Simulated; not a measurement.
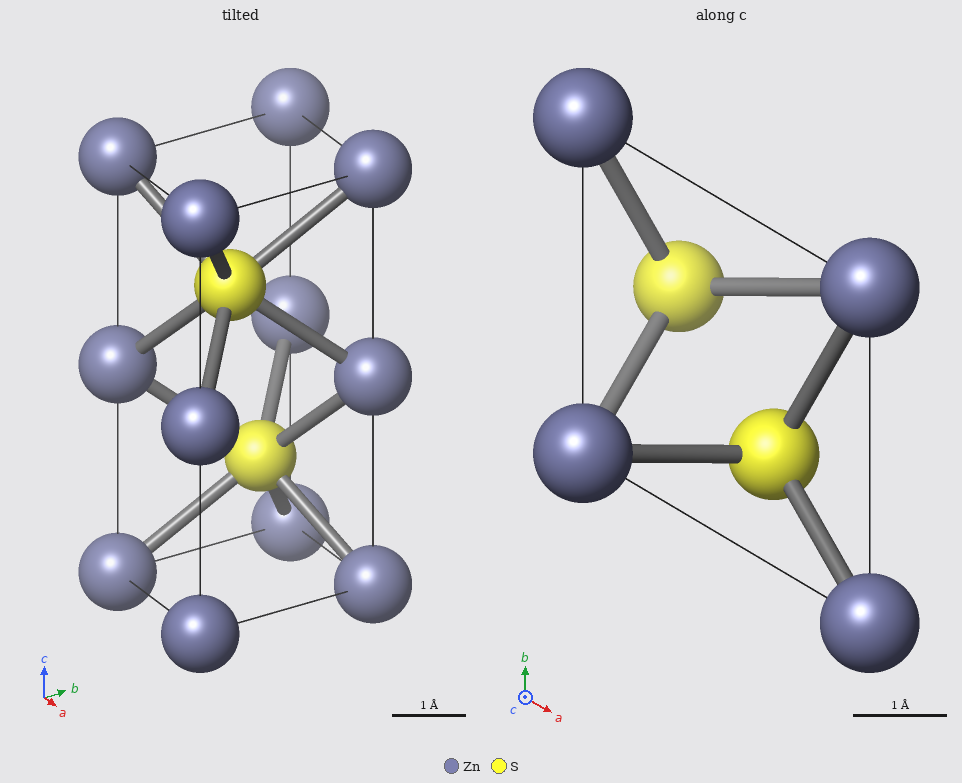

This ball-and-stick model is shown slightly off an axis and along the c axis. Thin lines show the unit cell, with boundary atoms drawn in all their periodic places.

ZnS, a = 3.590 Å, b = 3.613 Å, c = 5.880 Å, α = 90.00°, β = 90.00°, γ = 120.65°. Strictly the space group is P2_1/m (No. 11, within 0.01 Å). It is a distorted form of a primitive hexagonal structure, space group P6_3/mmc (No. 194) within 0.25 Å: nickel arsenide (NiAs) type. Its origin is a structure type filled with these elements by a generator (whether the compound takes this form wasn't checked). The cell was then strained or its atoms displaced on purpose. It went into a calculation with the program.

This one geometry was computed with an electronic-structure code (DFT, plane waves, PAW) at three levels of theory: PBE, HSE06 and r2SCAN. It was relaxed with r2SCAN and then strained.

Which level gives the highest pressure at this volume, and what does that say about its equilibrium volume?

Answer. Highest: PBE (2.3 GPa), which points to the largest equilibrium volume. Lowest, with the smallest volume: r2SCAN (0.0 GPa). Levels within 0.5 GPa of each other can't be told apart.

How does the band gap change with the level of theory?

Answer. PBE: a gap of 0.34 eV, indirect; r2SCAN: a gap of 0.78 eV, indirect; HSE06: a gap of 1.44 eV, indirect.

Collect the results in a table.

Answer.
| level | cutoff (eV) | k-mesh of the run's cell | gap (eV) | pressure (GPa) |
| --- | --- | --- | --- | --- |
| PBE | 420 | 12×12×4 | 0.34 | 2.3 |
| HSE06 | 420 | 6×6×4 | 1.44 | 0.9 |
| r2SCAN | 500 | 12×12×4 | 0.78 | 0.0 |

Gaps are taken on the k-mesh, the band path or extra points of each run.

Wall time of the runs with 4 atoms in the input: PBE single point, 5.8 s; r2SCAN single point, 15 s; HSE06 single point, 79 s. They ran on 4 threads (processor not recorded). Each time covers all that its run computed. The program was a development build.
